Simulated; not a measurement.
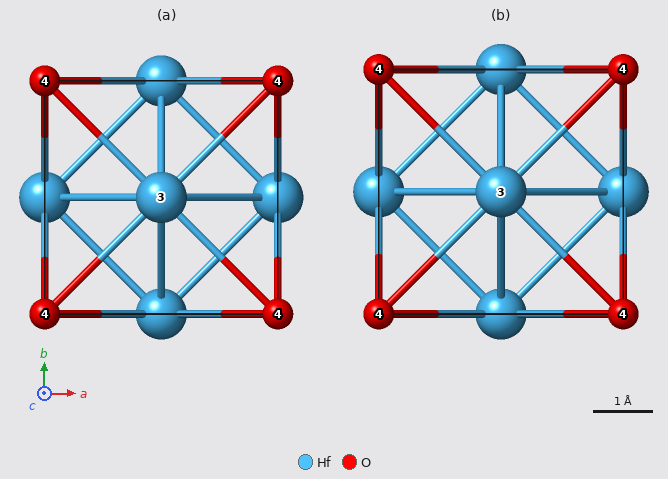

The structure of a crystal of Hf₃O (built on the Cu3Au (L1_2)_221 type) (coarse preliminary run) before (left) and after (right) a relaxation, at one scale.

A ball-and-stick model of the cell of the calculation, seen along the c axis.

Case: Cu3Au (L1_2) type (Pm-3m, No. 221).

The calculation used DFT PBE, scalar-relativistic, plane waves, PAW. Set-up: plane-wave cutoff 420 eV; k-point mesh 4 × 4 × 4; occupations gaussian; smearing width 0.1 eV; no spin polarisation; cell and atoms relaxed; force threshold 0.04 eV/Å; at most 70 steps.

Q: Summarise the run.

A: No atom moves by more than 0.005 Å relative to the cell. The volume changes by +15.3 %, with a = b = c 4.015 → 4.211 Å (+4.9 %). Among the contacts that change: Hf–Hf 2.839 → 2.978 Å, Hf–O 2.839 → 2.978 Å. The space group stays Pm-3m (No. 221). After 1 accepted move (2 points after the start) the energy has fallen by 127 meV per atom. All forces vanish by symmetry, so only the cell relaxes. The pressure goes from 18.07 to 0.10 GPa. The SCF was repeated once at an unchanged geometry on a basis and grid sized afresh for the cell, which shifted the energy by 6.7 meV per atom at most. Cost: 8.5 s on 1 thread of Intel(R) Xeon(R) Platinum 8375C CPU @ 2.90GHz (Ice Lake), with other jobs on the host, peak memory 0.4 GiB.

Limits of the set-up: the k-point mesh may be coarse for a cell with partly filled bands.
